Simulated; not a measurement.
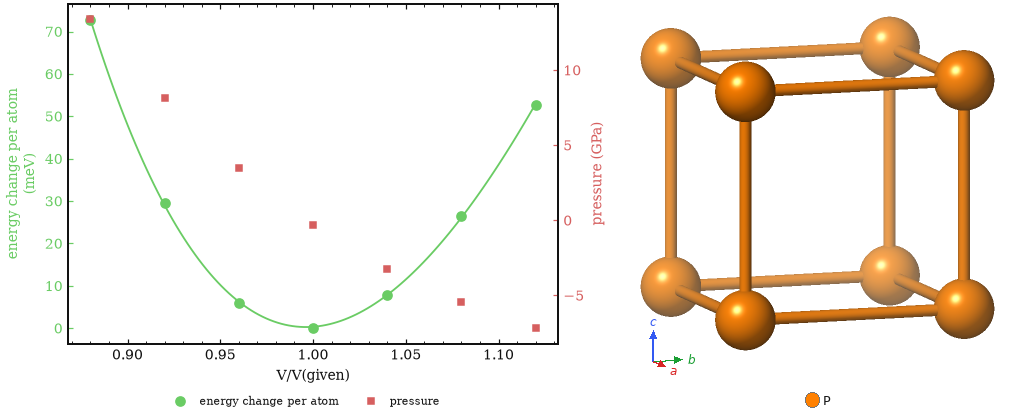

The figure shows the energy change per atom and pressure against V/V(given) for P, space group Pm-3m (No. 221). The conventional cell is drawn beside the plot.

Cell as given: a = 2.530 Å, b = 2.530 Å, c = 2.530 Å, α = 90.00°, β = 90.00°, γ = 90.00°; 1 atom.

How it was computed, with an electronic-structure code: plane-wave DFT, scalar-relativistic PAW made under PBE with cores redone for the functional, no dispersion; the given relaxed cell is scaled uniformly, energy at zero smearing counts from the unscaled cell, pressure at the given Fermi-Dirac smearing is positive in compression. Level: BLYP, no spin polarisation.

- wave cutoff: 420 eV
- smearing width: 0.1 eV
- k mesh: 14×14×14

V(given) is 16.18 Å³/atom.

Give the values behind the plot as a table.

```csv
V/V(given),energy change per atom (meV),pressure (GPa)
0.88,72.70,13.37
0.92,29.47,8.14
0.96,6.02,3.48
1.00,0.00,-0.31
1.04,7.93,-3.26
1.08,26.48,-5.47
1.12,52.77,-7.18
```

Time and hardware: 7 timed runs behind this (BLYP equation of state) took 0.5 to 0.71 s of wall time each (median 0.55 s), on 2 threads of Intel Xeon 6975P-C (Granite Rapids). The hosts were shared, and the program was a development build.
